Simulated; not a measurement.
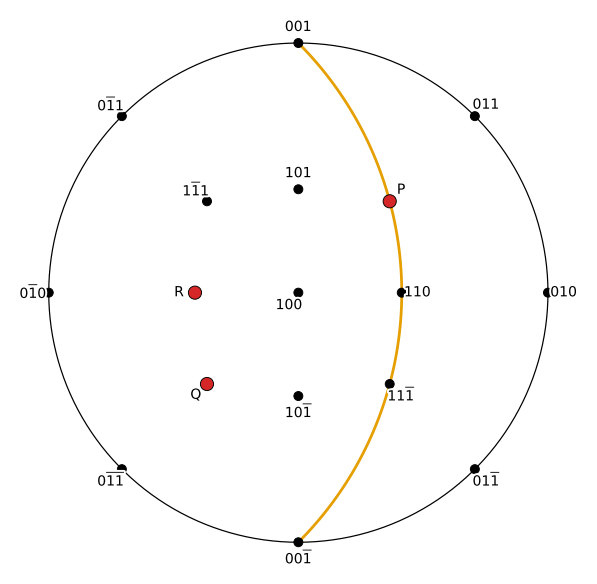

Stereographic projection of plane normals (upper hemisphere) centred on (1 0 0). Crystal: Mn, the end point of a relaxation with the program, DFT, revPBE, plane waves (420 eV) with PAW, scalar-relativistic; the starting structure was generated, so it need not be a known form of this composition. Geometry calculated from the standardised cell; symmetry tolerance 0.002 Å.

a = 4.982 Å, b = 4.982 Å, c = 4.982 Å, α = 90.00°, β = 90.00°, γ = 90.00°.

Index the poles marked P, Q, R.

Answer. P is (1 1 1), 54.7° from the centre; Q is (1 −1 −1), 54.7° from the centre; R is (1 −1 0), 45.0° from the centre.

Which zone does the coloured great circle trace?

Answer. The zone [1 −1 0]: its poles satisfy h − k = 0.

What is the angle between the normals of (0 1 0) and (0 −1 0), and what are their d_hkl = 1/|g|?

Answer. 180.0°; d = 4.982 Å and 4.982 Å.

The revPBE relaxation behind this (2 atoms in its input) took 7.3 s of wall time on 2 threads of Intel Xeon Platinum 8259CL (Skylake/Cascade Lake). The host was shared, and the program was a development build.
